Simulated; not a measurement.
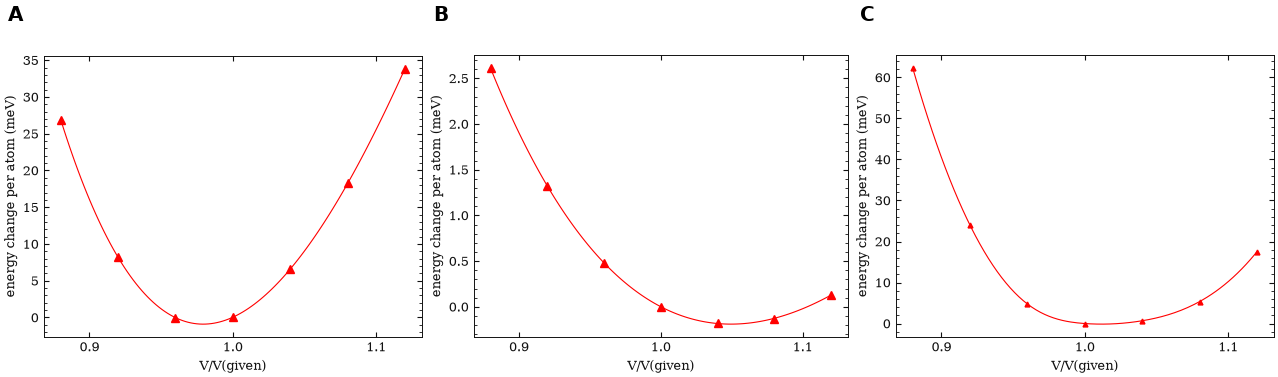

Each panel shows the energy change per atom against V/V(given) for one of these solids: C, P6_3/mmc (No. 194), 12.2 Å³/atom; Hg, Pm-3m (No. 221), 115.1 Å³/atom; Ti, Fd-3m (No. 227), 24.7 Å³/atom.

Method: plane-wave DFT, scalar-relativistic PAW made under PBE with cores redone for the functional, no dispersion; the given relaxed cell is scaled uniformly, energy at zero smearing counts from the unscaled cell, pressure at the given Fermi-Dirac smearing is positive in compression. Level: RPBE, no spin polarisation.

Question: Which panel belongs to which solid?

Answer: A is Ti (energy change per atom from −0.10 meV to 33.82 meV, V0 24.17 Å³/atom, B0 29 GPa); B is Hg (energy change per atom from −0.18 meV to 2.61 meV, V0 120.7 Å³/atom, B0 0.209 GPa); C is C (energy change per atom from 0.00 meV to 62.24 meV).

Time and hardware: 21 timed runs behind this (RPBE equation of state) needed 0.99 to 2.4 s of wall time each (median 1.7 s), on 2 threads of Arm Neoverse V2 (where recorded). Some hosts were shared with other jobs. The program was a development build.
